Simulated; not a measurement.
**Density-of-states calculation, with input and output: NiO (part 2 of 2)**

NiO (4 atoms in the cell); DFT with PBE, PAW plane waves, spin–orbit coupling, U = 7.78 eV, J = 0.99 eV on Ni d; cutoff 420 eV, 6×6×4 k-mesh, Fermi–Dirac smearing. The structure is a deliberately distorted cell.

Geometry of the input (Å; fractional positions):
```
-2.1080  0.0100  2.1300
2.0959  -0.0197  2.1179
-0.0297  4.2438  -0.0097
Ni 0.0118  0.9866  0.0066
Ni 0.4640  0.5404  0.4996
O  0.9930  0.9954  0.5240
O  0.5410  0.5057  0.0073
```

Output, continued:
```
--- Forces (eV/Å), atoms counted from 1 ---
  atom   1  Ni     0.30623642     0.16060646     0.50581952
  atom   2  Ni    -1.57443406     0.32162654    -0.09881617
  atom   3  O      0.88846878    -0.63804001     0.33598210
  atom   4  O      0.37972582     0.15581296    -0.74298814
  max |Σ_I F_I| component: 5.95e-6 eV/Å
--- Stress (GPa, compression-positive) ---
       13.349335       1.758326       0.586393
        1.758524       7.395634       0.184009
        0.586438       0.184152       6.833390
  P = ⅓ Tr σ = 9.1928 GPa (91.928 kbar)
--- Band table (eV; the first three rows and the last of 144) ---
  k-point 0: bands = ["-91.7816", "-91.7791", "-89.5348", "-89.5269", "-53.2291", "-53.2191", "-52.7131", "-52.6928", "-51.4300", "-51.4189", "-50.1644", "-50.1495", "-49.6671", "-49.6401", "-49.2356", "-49.2237", "-5.7510", "-5.4777", "-4.7798", "-3.9159", "5.4334", "5.6782", "5.7138", "6.4209", "6.7199", "6.8074", "6.9840", "7.0819", "7.1234", "7.2782", "7.2992", "7.4973", "7.5400", "7.7091", "8.0374", "8.4392", "8.5225", "8.8923", "10.0378", "10.1969", "10.4164", "10.5400", "11.0436", "11.2123", "11.5363", "11.6229", "11.6705", "11.8747", "15.7051", "15.7426", "16.1099", "16.4814", "16.5967", "16.7506", "19.7143", "20.3033", "24.1407", "24.4270"]
  k-point 1: bands = ["-91.7812", "-91.7794", "-89.5347", "-89.5272", "-53.2276", "-53.2207", "-52.7111", "-52.6949", "-51.4285", "-51.4204", "-50.1625", "-50.1514", "-49.6647", "-49.6428", "-49.2339", "-49.2256", "-5.5414", "-5.2588", "-4.8341", "-4.1487", "5.2187", "5.5065", "5.5590", "5.6745", "6.4941", "6.7712", "6.9139", "7.1194", "7.1927", "7.2623", "7.3896", "7.5742", "7.6190", "7.7343", "7.8314", "8.2317", "8.8041", "9.0967", "10.3342", "10.3916", "10.4833", "10.6316", "10.8060", "10.9835", "11.3785", "11.4923", "11.6302", "12.0699", "16.1561", "16.4564", "16.6008", "16.8213", "16.8358", "17.3959", "19.9764", "20.6121", "24.0024", "24.3648"]
  k-point 2: bands = ["-91.7808", "-91.7798", "-89.5345", "-89.5275", "-53.2257", "-53.2226", "-52.7066", "-52.6994", "-51.4273", "-51.4216", "-50.1602", "-50.1538", "-49.6591", "-49.6485", "-49.2324", "-49.2271", "-5.1687", "-5.0456", "-4.7820", "-4.6417", "4.8082", "4.9974", "5.5522", "5.6027", "6.6335", "6.7298", "6.8597", "7.0410", "7.2198", "7.2949", "7.3632", "7.5238", "7.5734", "7.5900", "7.8826", "7.9543", "9.1195", "9.1283", "9.7469", "9.9396", "11.0431", "11.0760", "11.1160", "11.2012", "11.3945", "11.4144", "11.7399", "11.8587", "16.2820", "16.3679", "16.6919", "16.8134", "18.7977", "19.1556", "19.5357", "19.9195", "25.6176", "25.9897"]
  k-point 143: bands = ["-91.7812", "-91.7794", "-89.5347", "-89.5272", "-53.2275", "-53.2205", "-52.7111", "-52.6949", "-51.4285", "-51.4208", "-50.1628", "-50.1516", "-49.6647", "-49.6428", "-49.2336", "-49.2254", "-5.5407", "-5.2594", "-4.8337", "-4.1493", "5.2164", "5.5007", "5.5442", "5.6555", "6.5411", "6.8002", "6.9503", "7.1381", "7.1735", "7.2412", "7.3623", "7.5544", "7.6560", "7.7434", "7.8291", "8.2577", "8.7873", "9.0979", "10.3282", "10.3736", "10.4725", "10.6246", "10.7783", "10.9922", "11.3592", "11.4768", "11.6164", "12.0663", "16.1688", "16.4858", "16.6154", "16.8152", "16.8435", "17.3982", "19.9726", "20.6152", "24.0020", "24.3652"]
Occupation matrices written to [file]
--- Löwdin populations: 4 sites ---
  site symbol       q [e]
     0     Ni     16.7509
     1     Ni     16.7539
     2      O      7.1171
     3      O      7.1191
  spilling = 0.005397 (of n_electrons = 48.000000)
--- Bader charges: 4 sites ---
  site symbol  charge [e]  shift [e]  m_x [muB]  m_y [muB]  m_z [muB]
     0     Ni      1.2887     0.0034     0.1450     1.7435    -0.3580
     1     Ni      1.2827     0.0034     0.3024     1.7199    -0.3572
     2      O     -1.2842     0.0036     0.0263     0.1828    -0.0378
     3      O     -1.2871     0.0032     0.0212     0.1837    -0.0379
  estimated error of the sums over rays = 2.5e-4 e
```

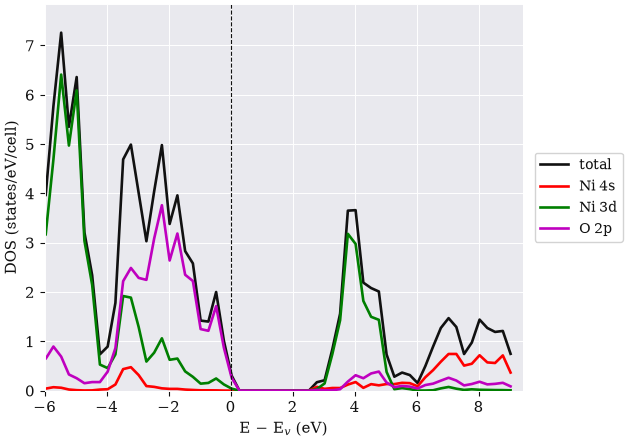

Density of states (projected on Löwdin-orthogonalised atomic shells), with energies from the valence-band top. There is a gap of 2.75 eV on the k-point mesh.

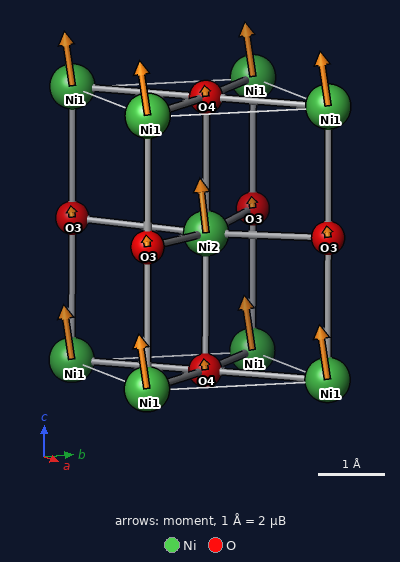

Magnetic moments of the sites as orange arrows (ball-and-stick view of the cell of the calculation, seen slightly off an axis; atoms are numbered from 1 in the order of the input); small moments hardly show. Site moments: Ni1, Ni2 (1.75 μB); O3 (0.39 μB); O4 (0.38 μB). They are counted near the atoms and needn't add up to the moment of the cell.

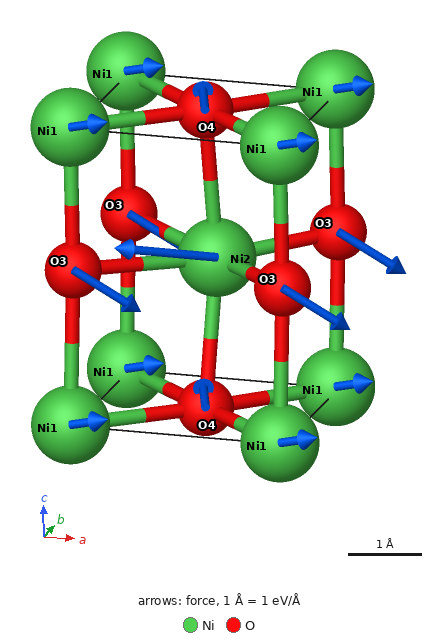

Forces on the atoms as blue arrows (ball-and-stick view of the cell of the calculation, set on other vectors, seen slightly off an axis; atoms are numbered from 1 in the order of the input). The largest act on Ni2 (1.61 eV/Å); O3 (1.14 eV/Å); O4 (0.85 eV/Å); Ni1 (0.61 eV/Å). The geometry is not a stationary point of this energy.

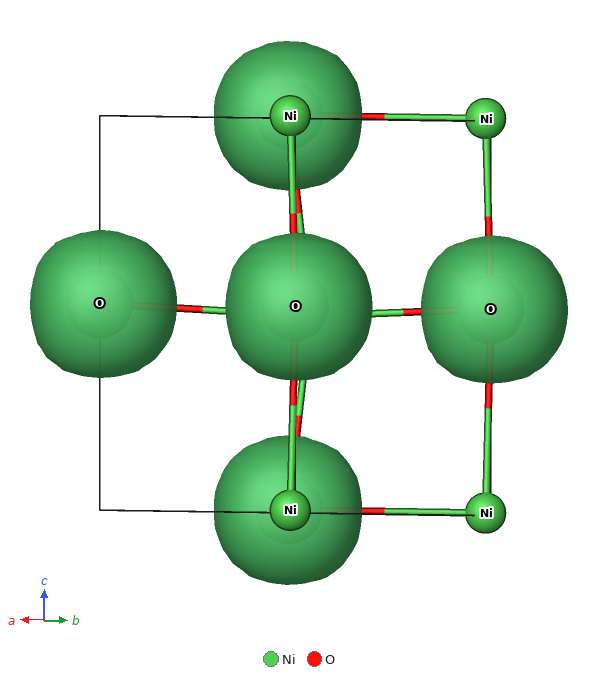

Isosurface of the electron localisation function at 0.7 (green), seen along [110]. Core shells and regions of very low density are left out. Sticks mark near contacts. The outline is the calculation cell. Values along some short contacts: Ni–O (1.95 Å): the ELF is about 0.15 at the midpoint. Ni–O (2.02 Å): the ELF is about 0.15 at the midpoint. In a PAW calculation such maps are meaningful between the atoms, not at the nuclei.

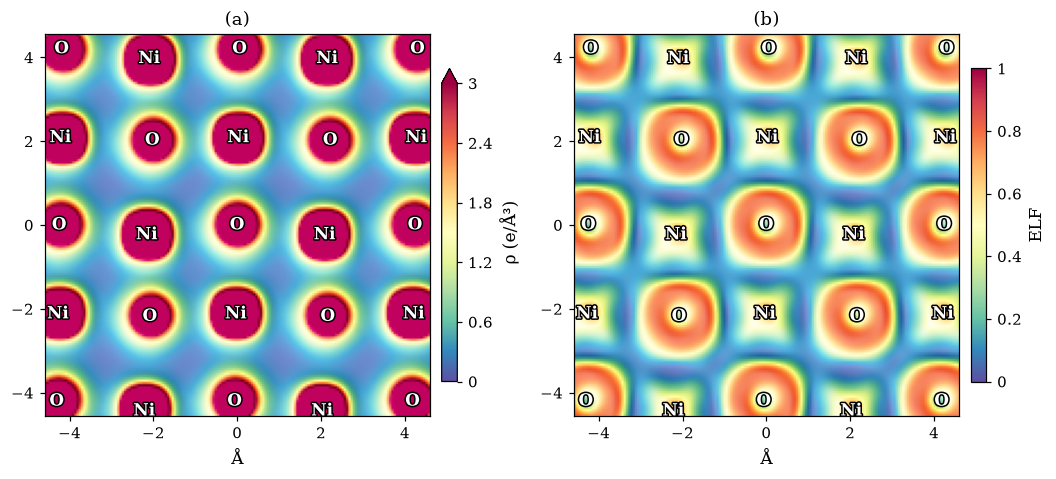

(a) valence electron density; (b) ELF on the (110) plane of the calculation cell. The section cuts through Ni and O sites. Ni–O (1.95 Å): ρ is about 0.62 e/Å³ halfway; the ELF is about 0.15 at the midpoint. Ni–O (2.05 Å): ρ at the midpoint is about 0.49 e/Å³; the ELF is about 0.15 at the midpoint. Ni–O (2.08 Å): ρ is about 0.44 e/Å³ halfway; the ELF is about 0.15 at the midpoint. Ni–O (2.13 Å): ρ is about 0.41 e/Å³ halfway; the ELF is about 0.15 at the midpoint. Ni–O (2.17 Å): ρ is about 0.36 e/Å³ halfway; the ELF is about 0.10 at the midpoint. Away from the nuclei the density in this plane falls to 0.13 e/Å³ at its lowest. The strong features right at Ni lie inside the PAW spheres (semicore, d or f shells) and say nothing about bonding.

Key numbers:

```csv
quantity,value
outcome,converged
space group (tolerance 0.01 Å),P1 (1)
electrons treated,48
free energy,−12810.5322 eV
Fermi energy,14.294 eV
net moment of the cell,3.94 μB
integrated absolute moment,3.98 μB
pressure,9.19 GPa
electronic character,gap of 2.75 eV
largest force (length of the vector),1.610 eV/Å
hardware,"2 threads of an x86-64 CPU, shared host"
wall time,2.7 min (CPU time 5.6 min)
peak memory,1.2 GiB
```

Notes:

Warnings of the run: the SCF threshold is looser than advised for the printed stress. Gaps of Fe, Co and Ni magnets come out somewhat low on these PAW datasets.
